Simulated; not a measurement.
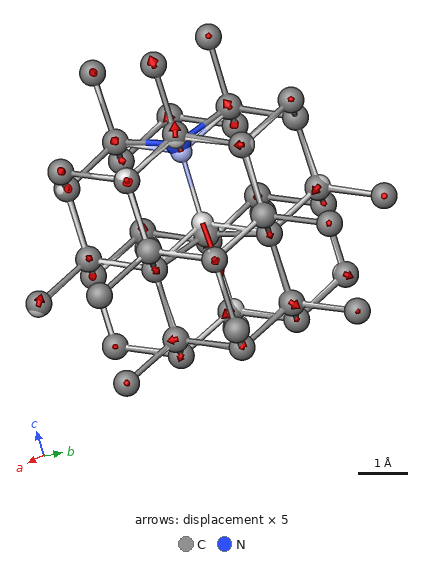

This is a relaxation of a defect cell of composition C$_{127}$N. The starting structure is drawn faded, the final one solid; red arrows show the displacements, 5 times their true length.

A ball-and-stick model of the atoms within 4.2 Å of the atom that moves most (axes of the cell of the calculation (origin shifted)), seen slightly off an axis.

The calculation used DFT, PBEsol, PAW, plane waves. Set-up: plane-wave cutoff 420 eV; k-point mesh 1 × 1 × 1; mesh shifted by (0.25, 0.25, 0.25); collinear spin; atoms relaxed in a fixed cell; force threshold 0.03 eV/Å; at most 80 steps.

Q: What did the optimiser do to the structure, and how much energy did it gain?

A: A C atom moves most: 0.25 Å along [1 1 −3]. By element the largest moves are C 0.25 Å, N 0.19 Å. The cell stays as it was. Some distances before and after: C–N 1.553 → 1.992 Å, C–C 1.557 → 1.476 Å, C–C 1.461 → 1.534 Å, C–C 1.482 → 1.542 Å. Among the angles between lasting bonds that change: C–C–C 111.1° → 102.6°, C–C–C 107.6° → 115.7°, C–C–C 108.8° → 102.8°. The energy falls by 4.444 eV per cell of the calculation in 8 geometry steps. The largest force component goes from 3.2 to 0.0076 eV/Å.

Time and hardware: the PBEsol relaxation behind this (128 atoms in its input) needed 22 s of wall time on one NVIDIA GB300 GPU, with 8 threads of Arm Neoverse V2. Launch command: `dft run in.yaml --threads 8 --pin off --max-ram 118750MiB --runs-dir r --events-out ev --progress --plain --backend cuda --devices 0,`. The host was shared, so the time is rough. The program was a development build.
